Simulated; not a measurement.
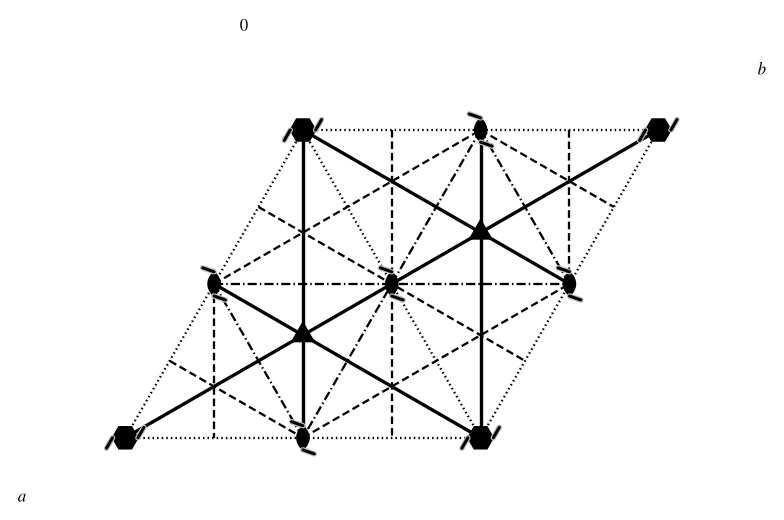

Symmetry elements of a space group, projected down c, computed from the operations of a computed or model structure of composition MoN, which need not be its known form.

Graphical symbols as in the International Tables (origin upper left, heights as fractions; handed screw axes are marked by their printed symbols).

Identify the space group.

Answer. P6₃mc, No. 186; primitive hexagonal, point group 6mm, 12 general positions a cell.

List the elements shown.

Answer. 6₃ axes along c at (0, 0); 3 axes along c at (1/3, 2/3), (2/3, 1/3); 2₁ axes along c at (0, 1/2), (1/2, 0), (1/2, 1/2); mirror planes holding c and [1 2 0] or [2 1 0] or [−1 1 0]; in-plane glide planes holding c and [1 2 0] or [2 1 0] or [−1 1 0]; c glide planes normal to a*, at x = 0; n glide planes normal to a*, at x = 1/2; c glide planes normal to b*, at y = 0; n glide planes normal to b*, at y = 1/2; c glide planes holding c and [1 1 0]; diagonal glide planes holding c and [1 1 0]. Heights repeat every half period; positions are (a, b) fractions, modulo 1.

Write the general positions (in any order).

Answer. x, y, z
x−y, x, z+1/2
−y, x−y, z
−x, −y, z+1/2
−x+y, −x, z
y, −x+y, z+1/2
y, x, z+1/2
x, x−y, z
x−y, −y, z+1/2
−y, −x, z
−x, −x+y, z+1/2
−x+y, y, z

Time and hardware: the run behind this (4 atoms in its input) took 4.5 min of wall time on one thread (processor not recorded). Launch command: `dft run input.yaml --threads 1 --pin off --max-ram 3072MiB --backend cpu --events-out ev --progress --plain --runs-dir out`. The program was a development build.
